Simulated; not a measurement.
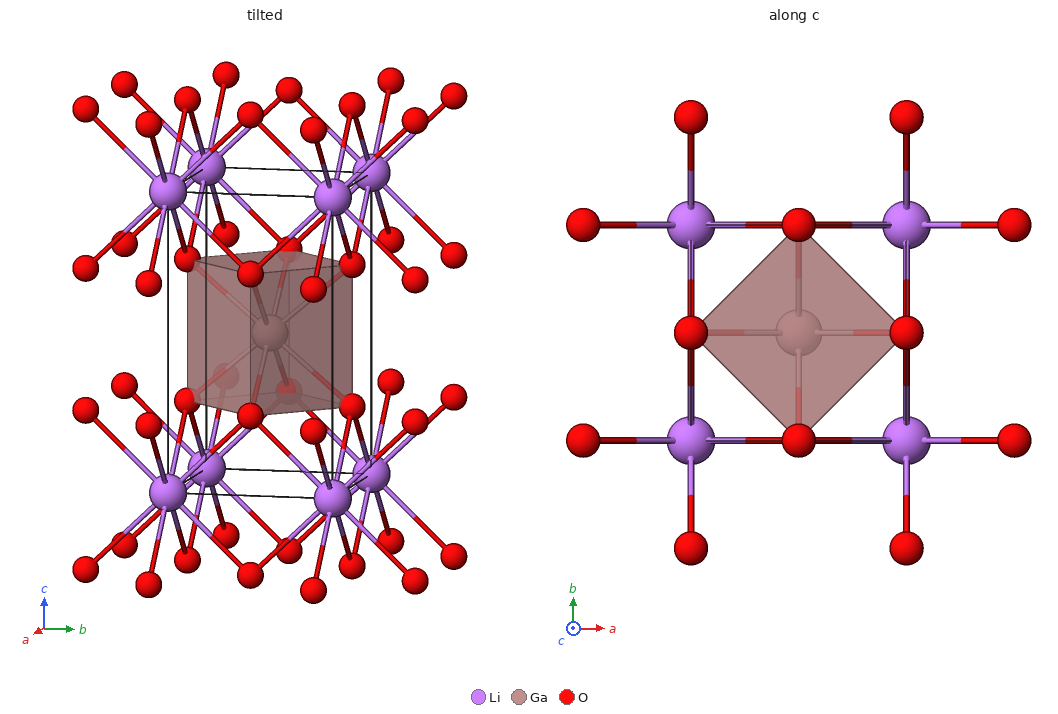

We look at a polyhedral model of the crystal slightly off an axis and along the c axis. The edges of the conventional unit cell are marked. A few atoms beyond the faces are included. Cell: a = 3.16 Å, b = 3.16 Å, c = 5.69 Å, α = 90.00°, β = 90.00°, γ = 90.00°.

The model was built from a structure type filled with these elements by a generator (whether the compound takes this form wasn't checked). Earlier steps of the study may have refined or changed the cell and positions. It was the input of a calculation with the program.

Q: Give a description of the structure.

A: The structure is one of LiGaO₄. The structure has P4/mmm (No. 123) symmetry and a primitive tetragonal lattice. Atoms per cell: 6 (1 Li, 1 Ga, 4 O). The polyhedra are GaO8 cubes; they share edges. Li sits among eight O in a distorted cubic arrangement at about 2.2 Å. Each Ga has eight O in a distorted cubic arrangement at about 2.1 Å. Each O atom is coordinated by two Li and two Ga in a distorted tetrahedral arrangement (about 2.2 Å to Li, 2.1 Å to Ga). With all bonds counted the structure is a three-dimensional framework. Leaving out the bonds to Li, what remains is GaO4 layers parallel to (001).

Results below were computed with DFT PBE, scalar-relativistic, plane waves, PAW; the settings were a kinetic-energy cutoff of 420 eV, k-point mesh 12×12×8, Gaussian smearing of 0.1 eV, no spin polarisation.

Q: Predict the gap.

A: No gap: in this calculation bands cross the Fermi level.

Q: State the Bader charges by element.

A: Li +0.91 e; Ga +1.91 e; O -0.70 e.

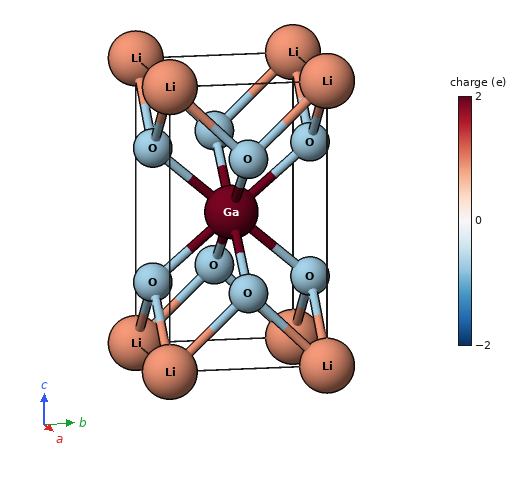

The atoms coloured by those charges. The run's cell of 6 atoms is drawn.

Q: Does this geometry sit at a stationary point of the energy?

A: Yes. All forces vanish to within 0.01 eV/Å. The pressure is 0.0 GPa, close to zero.

The PBE single point behind this (6 atoms in its input) needed 58 s of wall time on one thread of Arm Neoverse V1, with a peak memory of 0.52 GiB. The command was `dft run input.yaml --threads 1 --pin off --max-ram 2048MiB --backend cpu --events-out ev --progress --plain --runs-dir out`. The host was shared with other jobs. The program was a development build.
